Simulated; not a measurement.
System: CsCl-type NaH, space group Pm-3m (No. 221), 2 atoms in the cell, relaxed with r2SCAN; cubic a = 2.932 Å. Starting point: PBE, built-in PAW set, no spin polarisation, no spin-orbit coupling, 6×6×6 k mesh, 420 eV cutoff, fixed occupations. Many-body step: G0W0 with empty bands 75, screening cutoff 120 eV and frequency treatment contour deformation.

In PBE the smallest gap over these k points is 1.03 eV, with direct gaps of 4.50 eV at X, 6.08 eV at M and 6.93 eV at R.

What does G0W0 give?

Answer. Over the k points that were corrected, the smallest gap goes from 1.03 eV in PBE (R to X) to 2.97 eV in G0W0 (R to X), a change of +1.94 eV (+188 %). Counted from the valence top, the lowest empty level moves by +1.94 eV at X, +2.03 eV at M and +1.95 eV at R; over the 6 points that were corrected the shifts run from +1.94 to +2.06 eV: a spread of 0.12 eV on a mean of 1.99 eV, so one scissor shift describes this level well. Only two empty levels a point were corrected, so a higher one could drop under them. The top filled level also moves against the valence top, by −0.14 eV at (0.00, 0.17, −0.50). Down to 5.2 eV under the top, the filled levels keep their depth under the top to within 0.14 eV.

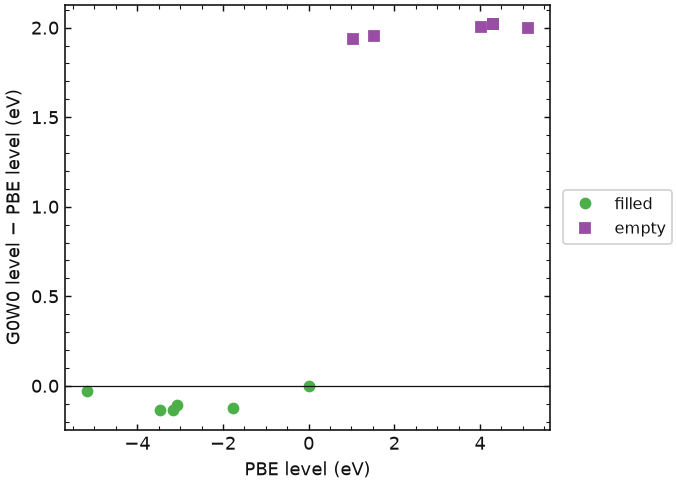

Change of each level from PBE to G0W0 against its PBE energy, both sets counted from their own valence top. Levels over 8 eV under the top or 5 eV above the conduction bottom aren't drawn.

| k point | PBE direct gap (eV) | G0W0 direct gap (eV) |
| --- | --- | --- |
| X | 4.50 | 6.57 |
| M | 6.08 | 8.22 |
| R | 6.93 | 8.88 |

The k mesh is thin for GW. The usual form of NaH is rocksalt. Bands, cutoffs and mesh are finite, so these values aren't at the basis limit.

Time and hardware: the run behind this (2 atoms in its input) took 24 s on 2 threads of Intel Xeon at 2.5 GHz (Skylake/Cascade Lake), with a peak memory of 0.33 GiB. Command: `dft run input.yaml --threads 2 --pin off --max-ram 2211MiB --backend cpu --events-out ev --progress --plain --runs-dir out`. The host was shared, so the time is rough. The program was a development build.
